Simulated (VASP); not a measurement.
System: CoO.

```
Co O
1.0
     2.57053    0.00000    0.00000
     0.00000    2.57053    0.00000
     0.00000    0.00000    2.57053
Co O
1 1
Cartesian
  0.0000 0.0000 0.0000
  1.2853 1.2853 1.2853
```

Space group Pm-3m; a generated structure, not necessarily the stable one; built by placing these elements on a known structure type; computed pressure about −9 GPa in this cell; spin-polarised.

Theory: Kohn-Sham DFT of a periodic cell, LDA, VASP PAW LDA potentials, recommended (VASP).

Predict the valence pseudo-density and spin density between the atoms.

Co–O (2.23 Å): the density is about 0.35 e/Å³ at the midpoint.
The spin density sits on Co: +2.5 μB in one cell of 2 atoms, with smaller moments on O (up to +0.47 μB): parallel moments, as they must be, since the calculation's own cell holds one magnetic site. The cell of the calculation (2 atoms) carries 3.0 μB of net spin moment.

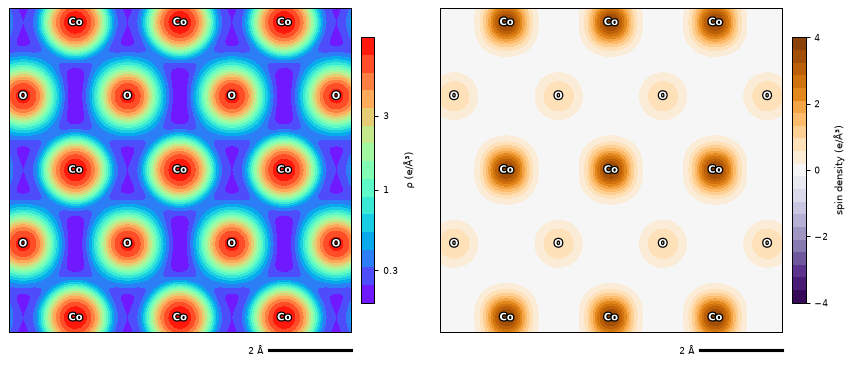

Computed valence pseudo-density and spin density on the (011̄) plane of the conventional cell, in this order. 

The density is the valence pseudo-density of a PAW calculation; it isn't the true density close to the nuclei.

Cost: the LDA single point behind this (2 atoms in its input) needed 28 s (wall time) on one MPI rank of AMD EPYC 7R43 (Zen 3). Command: `mpirun -np 1 vasp_std > vasp.out`. The host was shared, so the time is rough.
